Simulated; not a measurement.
# Dielectric response of LiH (110) films, part 2 of 5

Aim: the electronic and static ε of rocksalt LiH (110) from films of several thicknesses in a field.

Plane-wave DFT, PBE, built-in PAW (the session's first sound run).

So far. Step 2 (Relaxing the film, 10 atoms, units 5): The gap is 2.97 eV, with the valence edge 4.19 eV and the conduction edge 1.22 eV under the upper vacuum level.

## (3) The relaxed film, single point, 10 atoms, units 5

The film was relaxed beforehand; a single point on the relaxed positions gives its levels and potential.

Contents of input.yaml:

```yaml
crystal:
  lattice:
    - [2.88499567, 0.0, 0.0]
    - [0.0, 4.08, 0.0]
    - [0.0, 0.0, 23.7699913345]
  atoms:
    - { symbol: Li, position: [0.5, 0.5, 0.3874573101] }
    - { symbol: H, position: [0.5, 0.0, 0.3828863182] }
    - { symbol: Li, position: [0.0, 0.0, 0.4370502751] }
    - { symbol: H, position: [0.0, 0.5, 0.439103655] }
    - { symbol: Li, position: [0.5, 0.5, 0.4999999984] }
    - { symbol: H, position: [0.5, 0.0, 0.499999999] }
    - { symbol: Li, position: [0.0, 0.0, 0.5629497275] }
    - { symbol: H, position: [0.0, 0.5, 0.5608963476] }
    - { symbol: Li, position: [0.5, 0.5, 0.6125426878] }
    - { symbol: H, position: [0.5, 0.0, 0.6171136814] }
kpoints:
  mp_grid: { grid: [10, 6, 1] }
hamiltonian:
  xc: pbe
scf:
  occupations: { method: fixed }
  convergence: { dr2_threshold: 1.0e-09 }
efield:
  axis: 3
  dipole_correction: true
  ramp_position: 0.97
  ramp_width: 0.06
output:
  eigenvalues: true
  write_potential: true
  write_density: true
  volumetric_format: npy
```

Started as:

```
$ dft run input.yaml --threads 4 --pin off --max-ram 6144MiB --backend cpu --events-out ev --progress --plain --runs-dir out
```

Numbers of over 12 decimals in the logs are rounded to 6 here.

The log of the run:

```text
[...]
Crystal: 10 atoms, lattice volume = 279.791 Å³
Basis set: ecut = 420 eV, 5463 PW (Γ)
Bands: 20, of which v1, the nominal top of the filled ones, is band 10 counted from 1 (9 counted from 0)
Symmetry: 4 space group operations
k-points: 24 of 60
[...]
SCF iter   1: F=—  HF=-1105.897734 eV  |F-HF|=—  |Δ(HF+E_count)|=         —  Δρ=1.29e-3  dr2=4.47e-2  ethr=1.77e-3  p=-0.000 e·Å  D=-4.25e-9 V/Å  ΔV_dip=0.00 eV  dr2_dipole=3.55e-9  V_vac-E_F(+/−)=4.05/4.05 eV  ⟨swp⟩=4.8  Hψ=2179  notcnv=0  defer=159
[...]
SCF iter   8: F=-1105.888358 eV  HF=-1105.888358 eV  |F-HF|=5.29e-10  |Δ(HF+E_count)|=  8.89e-10  Δρ=1.40e-7  dr2=8.40e-11  ethr=5.00e-12  p=-0.000 e·Å  D=-5.87e-7 V/Å  ΔV_dip=0.00 eV  dr2_dipole=3.70e-12  V_vac-E_F(+/−)=4.19/4.19 eV  ⟨swp⟩=16.5  Hψ=3485  notcnv=0
SCF 1 converged in 8 iterations: F = -1105.888358 eV  dr2 = 8.40e-11
[...]
SCF converged after 8 iterations
Free energy (F): -1105.888358 eV
[...]
Internal energy: -1105.888358 eV  (E = F + TS)
E sigma→0 (E₀):  -1105.888358 eV
Fermi energy:    -2.651973 eV
Dipole field:    D = 0.000002 V/Å  (p = 0.000002 e·Å, saw-weighted, corrected)
Work function:   Φ+ = 4.1944 eV   Φ− = 4.1944 eV
[...]
--- Band table (eV; the first three rows and the last of 24) ---
  k-point 0: bands = [... 6 lower, -6.9128, -5.1046, -3.9028, -3.1990, 0.3668, 0.7013, 0.7212, 1.6840, ... 6 higher]
  k-point 1: bands = [... 6 lower, -6.7961, -5.0720, -4.1839, -4.0320, 0.4049, 0.5260, 1.6956, 1.9494, ... 6 higher]
  k-point 2: bands = [... 6 lower, -6.4656, -5.4083, -4.9390, -4.8434, 0.4694, 0.6081, 2.3284, 2.6501, ... 6 higher]
  k-point 23: bands = [... 6 lower, -4.9566, -4.5267, -3.7975, -2.8150, 1.7695, 1.9714, 2.0060, 2.1164, ... 6 higher]
```

It took 4.3 s on 4 threads of Arm Neoverse V1, shared host; peak memory 0.52 GiB; 16 s of CPU time.

In the SCF lines HF is the Harris–Foulkes energy and dr2 the Hartree energy of the density residual, in eV; the loop may stop once dr2 is under the threshold and the program's other checks hold. Hψ counts applications of the Hamiltonian.

Numbers from this step:

```yaml
gap_on_the_k_mesh: 2.971 eV
dipole_along_the_normal: 2.47e-6 e·Å
```

Running mean over 1.442 Å of the planar mean; the ramp of the sawtooth is left out. Table of electron's electrostatic potential energy less the highest filled level by z:

| z (Å) | electron's electrostatic potential energy less the highest filled level (eV) |
| --- | --- |
| 4 | 4.19 |
| 6 | 4.19 |
| 8 | 3.33 |
| 10 | -1.28 |
| 12 | -0.476 |
| 14 | -1.39 |
| 16 | 3.71 |
| 18 | 4.19 |
| 20 | 4.19 |

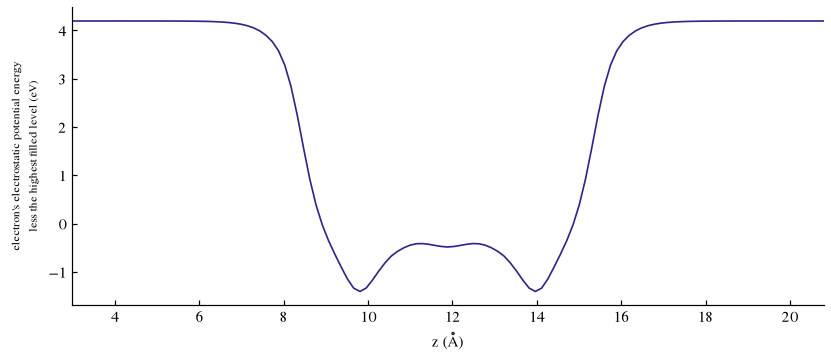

Electron's electrostatic potential energy less the highest filled level against z.

The gap is 2.97 eV, with the valence edge 4.19 eV and the conduction edge 1.22 eV under the upper vacuum level.

## (4) Atoms held, 10 atoms, units 5, field 0.05 V/Å

A sawtooth potential applies the field, turning back in the middle of the vacuum. With the dipole correction the typed value is the field outside the slab. The induced dipole is small, so the SCF threshold is tight.

input.yaml: that of step 3 with these lines changed.

```diff
@@ -22,3 +22,3 @@
   occupations: { method: fixed }
-  convergence: { dr2_threshold: 1.0e-09 }
+  convergence: { dr2_threshold: 1.0e-10 }
 efield:
@@ -28,4 +28,4 @@
   ramp_width: 0.06
+  amplitude: 0.05
 output:
-  eigenvalues: true
   write_potential: true
```

The log of the run:

```text
[...]
Crystal: 10 atoms, lattice volume = 279.791 Å³
Basis set: ecut = 420 eV, 5463 PW (Γ)
Bands: 20, of which v1, the nominal top of the filled ones, is band 10 counted from 1 (9 counted from 0)
Symmetry: 4 space group operations
k-points: 24 of 60
[...]
SCF iter   1: F=—  HF=-1108.700315 eV  |F-HF|=—  |Δ(HF+E_count)|=         —  Δρ=3.95e-2  dr2=6.91e0  ethr=3.10e-3  p=0.027 e·Å  D=1.76e-2 V/Å  ΔV_dip=-0.42 eV  dr2_dipole=1.94e-4  V_vac-E_F(+/−)=11.03/10.37 eV  ⟨swp⟩=5.2  Hψ=2328  notcnv=0  defer=170
[...]
SCF iter  11: F=-1105.888856 eV  HF=-1105.888856 eV  |F-HF|=1.98e-11  |Δ(HF+E_count)|=  1.44e-10  Δρ=6.06e-8  dr2=9.26e-12  ethr=1.00e-12  p=0.020 e·Å  D=1.29e-2 V/Å  ΔV_dip=-0.31 eV  dr2_dipole=6.32e-14  V_vac-E_F(+/−)=4.57/3.79 eV  ⟨swp⟩=12.9  Hψ=3444  notcnv=0
SCF 1 converged in 11 iterations: F = -1105.888856 eV  dr2 = 9.26e-12
[...]
SCF converged after 11 iterations
[...]
Free energy (F): -1105.888856 eV
[...]
Internal energy: -1105.888856 eV  (E = F + TS)
E sigma→0 (E₀):  -1105.888856 eV
Fermi energy:    -2.651690 eV
Dipole field:    D = 0.012878 V/Å  (p = 0.019912 e·Å, saw-weighted, corrected)
Work function:   not extracted (applied field tilts the vacuum); planar V_es + V_field profile in the machine report
[...]
--- Band table (eV; the first three rows and the last of 24) ---
  k-point 0: bands = [... 6 lower, -6.9130, -5.1052, -3.9032, -3.1986, 0.3663, 0.5938, 0.8224, 1.6422, ... 6 higher]
  k-point 1: bands = [... 6 lower, -6.7962, -5.0726, -4.1866, -4.0293, 0.3660, 0.5604, 1.6244, 1.9441, ... 6 higher]
  k-point 2: bands = [... 6 lower, -6.4656, -5.4087, -4.9474, -4.8351, 0.4433, 0.6323, 2.2523, 2.6762, ... 6 higher]
  k-point 23: bands = [... 6 lower, -4.9572, -4.5267, -3.7980, -2.8146, 1.7680, 1.9724, 2.0057, 2.1156, ... 6 higher]
```

It took 4.7 s on 4 threads; peak memory 0.51 GiB.

This step gave:

```yaml
dipole_along_the_normal: 0.01991 e·Å
```

The dipole is 0.0199 e·Å, and the gap on the mesh 2.971 eV.

## (5) Single point, 10 atoms, units 5, field -0.05 V/Å

input.yaml: that of step 4 with these lines changed.

```diff
@@ -28,3 +28,3 @@
   ramp_width: 0.06
-  amplitude: 0.05
+  amplitude: -0.05
 output:
```

The log of the run:

```text
[...]
Crystal: 10 atoms, lattice volume = 279.791 Å³
Basis set: ecut = 420 eV, 5463 PW (Γ)
Bands: 20, of which v1, the nominal top of the filled ones, is band 10 counted from 1 (9 counted from 0)
Symmetry: 4 space group operations
k-points: 24 of 60
[...]
k-point 0: bands = [... 6 lower, -6.9130, -5.1052, -3.9032, -3.1986, 0.3663, 0.5938, 0.8224, 1.6422, ... 6 higher]
  k-point 1: bands = [... 6 lower, -6.7962, -5.0726, -4.1866, -4.0293, 0.3660, 0.5604, 1.6244, 1.9441, ... 6 higher]
  k-point 2: bands = [... 6 lower, -6.4656, -5.4087, -4.9474, -4.8351, 0.4433, 0.6323, 2.2523, 2.6762, ... 6 higher]
  k-point 23: bands = [... 6 lower, -4.9572, -4.5267, -3.7980, -2.8146, 1.7680, 1.9724, 2.0057, 2.1156, ... 6 higher]
[key lines of the parts left out:]
SCF converged after 11 iterations
Free energy (F): -1105.888856 eV
Fermi energy:    -2.651690 eV
Dipole field:    D = -0.012878 V/Å  (p = -0.019912 e·Å, saw-weighted, corrected)
```

Run time: 4.7 s. Hardware: 4 threads; peak memory 0.51 GiB.

The dipole is -0.0199 e·Å, and the gap on the mesh 2.971 eV.

## (6) Response with the atoms held, 10 atoms, units 5

This step: plane-wave DFT, PBE, built-in PAW; response to a field along the normal, atoms held.

The two fields give this film's response with the atoms held: the electronic part.

This step gave:

```
equivalent conductor thickness p/(ε₀AE) : 6.122 Å
distance between the outer atoms        : 5.568 Å
thickness                               : 7.213 Å
```

Local field over the applied field, running mean. From the potentials at -0.05 and 0.05 V/Å; running mean over 1.442 Å, taken twice. The local field over applied field by z:

| z (Å) | local field over applied field |
| --- | --- |
| 5 | 0.997 |
| 6 | 0.981 |
| 7 | 0.896 |
| 8 | 0.622 |
| 9 | 0.283 |
| 10 | 0.211 |
| 11 | 0.244 |
| 12 | 0.236 |
| 13 | 0.241 |
| 14 | 0.206 |
| 15 | 0.343 |
| 16 | 0.703 |
| 17 | 0.928 |
| 18 | 0.988 |
| 19 | 0.998 |

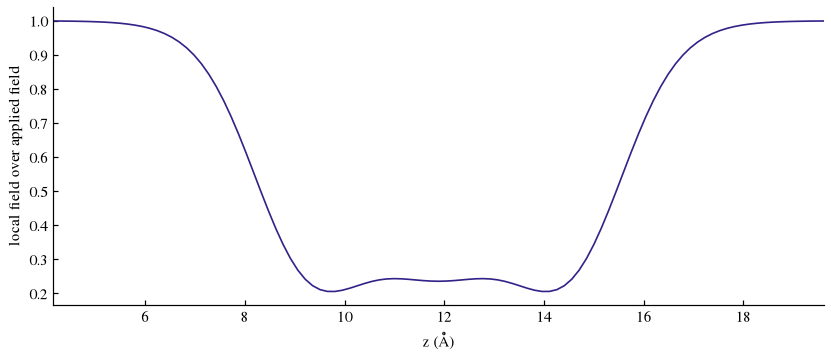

Local field over applied field against z.

The induced electron density oscillates, so the rows of the table below give means over windows of 1 Å about each position, cut where the curve ends. Its maxima inside the range that stand out by 2 % of the span (Å: e/Å³ per V/Å): 8.5: 0.00311, 10.3: -1.3e-4, 11.6: 9.0e-4, 13.2: 6.6e-4, 14.1: 8.3e-4. Its minima: 9.7: -8.3e-4, 10.5: -6.6e-4, 12.2: -9.0e-4, 13.5: 1.3e-4, 15.3: -0.00311.

Electrons, planar mean, per unit field. Table of induced electron density by z; means over each step:

| z (Å) | induced electron density (e/Å³ per V/Å) |
| --- | --- |
| 5 | 1.8e-5 |
| 6 | 1.3e-4 |
| 7 | 7.2e-4 |
| 8 | 0.00242 |
| 9 | 0.00137 |
| 10 | -4.7e-4 |
| 11 | 5.2e-5 |
| 12 | -1.8e-4 |
| 13 | 2.1e-4 |
| 14 | 4.8e-4 |
| 15 | -0.00217 |
| 16 | -0.00200 |
| 17 | -5.0e-4 |
| 18 | -8.4e-5 |
| 19 | -1.1e-5 |

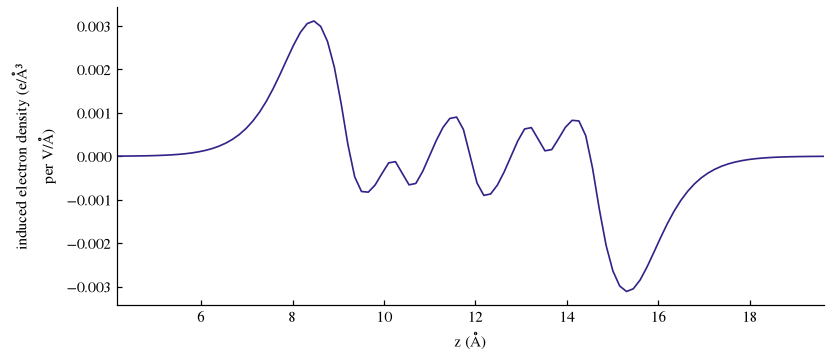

Induced electron density, plotted against z.

By hand: between -0.05 and 0.05 V/Å the dipole changes by 0.03982 e·Å, a slope of 0.3982 e·Å²/V. A perfect conductor of thickness t has p = ε₀AEt, so t = 180.95 × 0.3982 / 11.771 = 6.12 Å (e/ε₀ = 180.95 V·Å, A in Å²).

The induced dipole is that of a conductor 6.12 Å thick.

## (7) Relaxing in the field, 10 atoms, field 0.05 V/Å

This step: plane-wave DFT, PBE, built-in PAW.

Now the atoms may follow the field. A weak field makes forces of meV/Å to tens of meV/Å, so the force tolerance is set well below the usual one.

input.yaml: that of step 5 with these lines changed.

```diff
@@ -28,3 +28,6 @@
   ramp_width: 0.06
-  amplitude: -0.05
+  amplitude: 0.05
+relax:
+  f_tol: 0.0006
+  max_steps: 70
 output:
```

The log of the run:

```text
[...]
Crystal: 10 atoms, lattice volume = 279.791 Å³
Basis set: ecut = 420 eV, 5463 PW (Γ), exchange–correlation on 40×60×320 points (8 copies of the dense FFT grid, shifted against one another)
Bands: 20, of which v1, the nominal top of the filled ones, is band 10 counted from 1 (9 counted from 0)
Symmetry: 4 space group operations
k-points: 24 of 60
[...]
SCF iter   1: F=—  HF=-1108.700192 eV  |F-HF|=—  |Δ(HF+E_count)|=         —  Δρ=3.95e-2  dr2=6.91e0  ethr=3.10e-3  p=0.027 e·Å  D=1.76e-2 V/Å  ΔV_dip=-0.42 eV  dr2_dipole=1.94e-4  V_vac-E_F(+/−)=11.03/10.37 eV  ⟨swp⟩=5.2  Hψ=2328  notcnv=0  defer=170
[...]
SCF iter  11: F=-1105.888662 eV  HF=-1105.888662 eV  |F-HF|=2.73e-12  |Δ(HF+E_count)|=  1.22e-10  Δρ=6.16e-8  dr2=1.02e-11  ethr=1.00e-12  p=0.020 e·Å  D=1.29e-2 V/Å  ΔV_dip=-0.31 eV  dr2_dipole=1.02e-13  V_vac-E_F(+/−)=4.57/3.79 eV  ⟨swp⟩=5.1  Hψ=1931  notcnv=0
SCF 1 converged in 11 iterations: F = -1105.888662 eV  dr2 = 1.02e-11
[...]
relax step   1: F+E_penalty+E_count = -1105.88866206 eV  Δ(F+E_penalty+E_count) = +0.000e0 eV  max|allowed force component| = 1.477e-2 eV/Å  Δτ_max = 0.0000 Å  (11 SCF iters, accepted)
[...]
SCF iter   7: F=-1105.888428 eV  HF=-1105.888428 eV  |F-HF|=2.55e-10  |Δ(HF+E_count)|=   2.36e-9  Δρ=1.69e-7  dr2=3.76e-11  ethr=1.00e-12  p=0.032 e·Å  D=2.10e-2 V/Å  ΔV_dip=-0.50 eV  dr2_dipole=2.03e-13  V_vac-E_F(+/−)=4.47/3.88 eV  ⟨swp⟩=7.0  Hψ=1681  notcnv=0
SCF 2 converged in 7 iterations: F = -1105.888428 eV  dr2 = 3.76e-11
relax step   2: F+E_penalty+E_count = -1105.88842779 eV  Δ(F+E_penalty+E_count) = +2.343e-4 eV  max|allowed force component| = 2.188e-2 eV/Å  Δτ_max = 0.0104 Å  (7 SCF iters, rejected (line search))
SCF iter   1: F=—  HF=-1105.888922 eV  |F-HF|=—  |Δ(HF+E_count)|=         —  Δρ=2.76e-4  dr2=4.10e-4  ethr=2.61e-5  p=0.032 e·Å  D=2.10e-2 V/Å  ΔV_dip=-0.50 eV  dr2_dipole=1.54e-4  V_vac-E_F(+/−)=4.47/3.88 eV  ⟨swp⟩=2.5  Hψ=1016  notcnv=0  defer=189
[...]
SCF iter   7: F=-1105.888789 eV  HF=-1105.888789 eV  |F-HF|=1.26e-10  |Δ(HF+E_count)|=  8.84e-10  Δρ=1.29e-7  dr2=2.06e-11  ethr=1.00e-12  p=0.025 e·Å  D=1.61e-2 V/Å  ΔV_dip=-0.38 eV  dr2_dipole=2.32e-14  V_vac-E_F(+/−)=4.53/3.83 eV  ⟨swp⟩=6.7  Hψ=1605  notcnv=0
SCF 3 converged in 7 iterations: F = -1105.888789 eV  dr2 = 2.06e-11
relax step   3: F+E_penalty+E_count = -1105.88878944 eV  Δ(F+E_penalty+E_count) = -1.274e-4 eV  max|allowed force component| = 1.348e-3 eV/Å  Δτ_max = 0.0036 Å  (7 SCF iters, accepted)
[...]
relax step   4: F+E_penalty+E_count = -1105.88809049 eV  Δ(F+E_penalty+E_count) = +6.989e-4 eV  max|allowed force component| = 4.326e-2 eV/Å  Δτ_max = 0.0080 Å  (7 SCF iters, rejected (line search))
SCF iter   1: F=—  HF=-1105.889076 eV  |F-HF|=—  |Δ(HF+E_count)|=         —  Δρ=3.17e-4  dr2=9.02e-4  ethr=4.42e-5  p=0.034 e·Å  D=2.21e-2 V/Å  ΔV_dip=-0.53 eV  dr2_dipole=3.33e-4  V_vac-E_F(+/−)=4.46/3.90 eV  ⟨swp⟩=2.0  Hψ=983  notcnv=0  defer=187
[...]
SCF iter   7: F=-1105.888790 eV  HF=-1105.888790 eV  |F-HF|=9.44e-11  |Δ(HF+E_count)|=   2.47e-9  Δρ=1.28e-7  dr2=2.23e-11  ethr=1.00e-12  p=0.025 e·Å  D=1.62e-2 V/Å  ΔV_dip=-0.38 eV  dr2_dipole=8.32e-14  V_vac-E_F(+/−)=4.53/3.83 eV  ⟨swp⟩=6.8  Hψ=1652  notcnv=0
SCF 5 converged in 7 iterations: F = -1105.888790 eV  dr2 = 2.23e-11
relax step   5: F+E_penalty+E_count = -1105.88879015 eV  Δ(F+E_penalty+E_count) = -7.182e-7 eV  max|allowed force component| = 8.722e-5 eV/Å  Δτ_max = 0.0003 Å  (7 SCF iters, accepted)
NSCF: frozen V_eff on 24 k-points
the band table was solved once a step of the walk had ended and its energy, with any forces and stress, was formed, with the checks that follow a solve (4124 applications of the Hamiltonian). They found nothing against the state; the energy, forces and stress were not computed again (output.eigenvalues in the input reference)
[...]
SCF converged after 7 iterations
[...]
Free energy (F): -1105.888790 eV
[...]
Internal energy: -1105.888790 eV  (E = F + TS)
E sigma→0 (E₀):  -1105.888790 eV
Fermi energy:    -2.652267 eV
Dipole field:    D = 0.016188 V/Å  (p = 0.025031 e·Å, saw-weighted, corrected)
Work function:   not extracted (applied field tilts the vacuum); planar V_es + V_field profile in the machine report
[...]
--- Forces (eV/Å), atoms counted from 1 ---
  atom   1  Li     0.00000000     0.00000000    -0.00008132
  atom   2  H      0.00000000     0.00000000    -0.00000553
  atom   3  Li     0.00000000     0.00000000     0.00006364
  atom   4  H      0.00000000     0.00000000     0.00005440
  atom   5  Li     0.00000000     0.00000000    -0.00008728
  atom   6  H      0.00000000     0.00000000     0.00000915
  atom   7  Li     0.00000000     0.00000000    -0.00002244
  atom   8  H      0.00000000     0.00000000    -0.00001556
  atom   9  Li     0.00000000     0.00000000     0.00004376
  atom  10  H      0.00000000     0.00000000     0.00004058
  max |Σ_I F_I| component: 5.91e-7 eV/Å
--- Band table (eV; the first three rows and the last of 24) ---
  k-point 0: bands = [... 6 lower, -6.9127, -5.1050, -3.9030, -3.1987, 0.3670, 0.6337, 0.7823, 1.6635, ... 6 higher]
  k-point 1: bands = [... 6 lower, -6.7959, -5.0723, -4.1843, -4.0314, 0.3897, 0.5377, 1.6450, 1.9388, ... 6 higher]
  k-point 2: bands = [... 6 lower, -6.4654, -5.4081, -4.9402, -4.8425, 0.4609, 0.6151, 2.2748, 2.6632, ... 6 higher]
  k-point 23: bands = [... 6 lower, -4.9562, -4.5261, -3.7973, -2.8153, 1.7694, 1.9715, 2.0059, 2.1162, ... 6 higher]
--- Relaxed structure (5 steps of the walk, 3 accepted, 0 SCFs on fresh bases) ---
  F+E_penalty+E_count = -1105.88879015 eV   max|allowed force component| = 8.722e-5 eV/Å
  atoms:
    - { symbol: Li, position: [0.5, 0.5, 0.387564] }
    - { symbol: H, position: [0.5, 0.0, 0.382734] }
    - { symbol: Li, position: [0.0, 0.0, 0.437072] }
    - { symbol: H, position: [0.0, 0.5, 0.439092] }
    - { symbol: Li, position: [0.5, 0.5, 0.500110] }
    - { symbol: H, position: [0.5, 0.0, 0.499885] }
    - { symbol: Li, position: [0.0, 0.0, 0.562979] }
    - { symbol: H, position: [0.0, 0.5, 0.560893] }
    - { symbol: Li, position: [0.5, 0.5, 0.612682] }
    - { symbol: H, position: [0.5, 0.0, 0.616989] }
```

Elapsed: 12 s, on 4 threads; peak memory 0.48 GiB; 44 s of CPU time.

Hardly anything moved in the relaxation; the energy changed by under 0.2 meV an atom.

This step gave:

- gap on the k-mesh: 2.972 eV
- dipole along the normal: 0.02503 e·Å

The relaxation took 5 steps and lowered the energy by 1.3e-4 eV; the largest force on the free atoms ends at 8.7e-5 eV/Å.

The dipole is 0.0250 e·Å, and the gap on the mesh 2.972 eV.

## (8) Field on, atoms free, 10 atoms, field -0.05 V/Å

The opposite sign, again from the field-free geometry; the difference of the two cancels what relaxes without a field.

input.yaml: that of step 7 with these lines changed.

```diff
@@ -28,3 +28,3 @@
   ramp_width: 0.06
-  amplitude: 0.05
+  amplitude: -0.05
 relax:
```

The log of the run:

```text
[...]
Crystal: 10 atoms, lattice volume = 279.791 Å³
Basis set: ecut = 420 eV, 5463 PW (Γ), exchange–correlation on 40×60×320 points (8 copies of the dense FFT grid, shifted against one another)
Bands: 20, of which v1, the nominal top of the filled ones, is band 10 counted from 1 (9 counted from 0)
Symmetry: 4 space group operations
k-points: 24 of 60
[...]
- { symbol: H, position: [0.5, 0.0, 0.383011] }
    - { symbol: Li, position: [0.0, 0.0, 0.437021] }
    - { symbol: H, position: [0.0, 0.5, 0.439107] }
    - { symbol: Li, position: [0.5, 0.5, 0.499890] }
    - { symbol: H, position: [0.5, 0.0, 0.500115] }
    - { symbol: Li, position: [0.0, 0.0, 0.562928] }
    - { symbol: H, position: [0.0, 0.5, 0.560908] }
    - { symbol: Li, position: [0.5, 0.5, 0.612436] }
    - { symbol: H, position: [0.5, 0.0, 0.617266] }
[key lines of the parts left out:]
SCF converged after 7 iterations
Free energy (F): -1105.888790 eV
Fermi energy:    -2.652267 eV
Dipole field:    D = -0.016188 V/Å  (p = -0.025031 e·Å, saw-weighted, corrected)
```

The job ended after 12 s (4 threads; peak memory 0.48 GiB).

Hardly anything moved in the relaxation; the energy changed by under 0.2 meV an atom.

The relaxation took 5 steps and lowered the energy by 1.3e-4 eV; the largest force on the free atoms ends at 8.7e-5 eV/Å.

The dipole is -0.0250 e·Å, and the gap on the mesh 2.972 eV.

## (9) Response with the atoms relaxed, 10 atoms, units 5

This step: plane-wave DFT, PBE, built-in PAW; response to a field along the normal, atoms relaxed.

The two relaxed runs give the static response.

Numbers from this step:

| Property | Result |
| --- | --- |
| equivalent conductor thickness p/(ε₀AE) | 7.696 Å |

Local field over the applied field, running mean. From the potentials at -0.05 and 0.05 V/Å; running mean over 1.442 Å, taken twice. Local field over applied field against z:

| z (Å) | local field over applied field |
| --- | --- |
| 5 | 0.998 |
| 6 | 0.983 |
| 7 | 0.895 |
| 8 | 0.540 |
| 9 | -0.0167 |
| 10 | 0.0548 |
| 11 | 0.162 |
| 12 | -0.0150 |
| 13 | 0.183 |
| 14 | -0.0356 |
| 15 | 0.0609 |
| 16 | 0.648 |
| 17 | 0.930 |
| 18 | 0.989 |
| 19 | 0.999 |

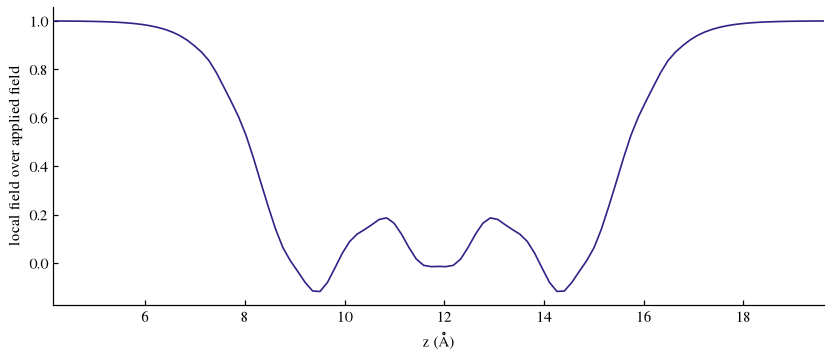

Local field over applied field against z.

The induced dipole is that of a conductor 7.70 Å thick.

[end of part 2 of 5]

[Logs are printed without paths, hosts, clocks, repeated set-up lines and the standing remarks that a program may print on its own settings, such as how far it seeks lower states.]

[Hosts, paths, dates, database ids (printed as entryN), source tags and the programs' standing remarks are cut or masked in the printed files.]

[Maps of the electrostatic potential energy from the program leave out the sawtooth potential of an applied field or a dipole correction, so their vacuum need not be flat; planar profiles and work functions include it.]
